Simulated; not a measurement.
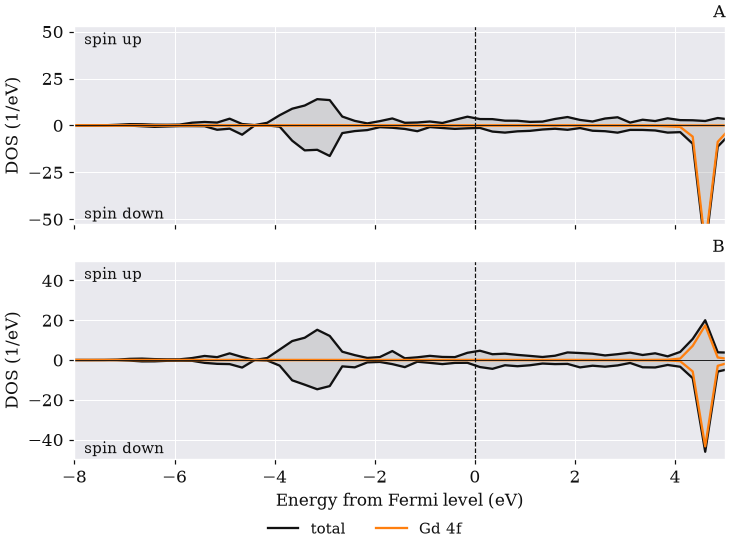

Spin-resolved densities of states of GdCdPd, space group P1, 9 atoms in the cell, a distorted cell, in two magnetic states on the same cell (spin down negative; each from its own Fermi level). Computed with an electronic-structure code: DFT with r2SCAN, PAW plane waves, U = 7.93 eV, J = 0.88 eV on Gd f, spin-polarised, 3×3×5 k mesh, 500 eV cutoff.

Which panel is which state: ferromagnetic and ferrimagnetic?

Answer. A is ferromagnetic (net moment 23.4 μB, local moments 23.7 μB in all, metal); B is ferrimagnetic (net moment 8.0 μB, local moments 22.9 μB in all, metal). Unequal spin channels mark a net moment; equal ones mean that moments cancel or are absent.

Which of these states is lowest in energy?

Answer. The ferromagnetic one; the ferrimagnetic state lies 12 meV an atom higher. Other orders weren't compared here.

The atoms aren't at rest in this cell (largest force 0.4 eV/Å), so the relaxed material can differ. Spin-orbit coupling is left out, which matters for Gd.

Of two timed runs behind this (inputs of 9 atoms), the shorter needed 4.4 min of wall time and the longer 5.3 min, on 4 threads (processor not recorded). The program was a development build.
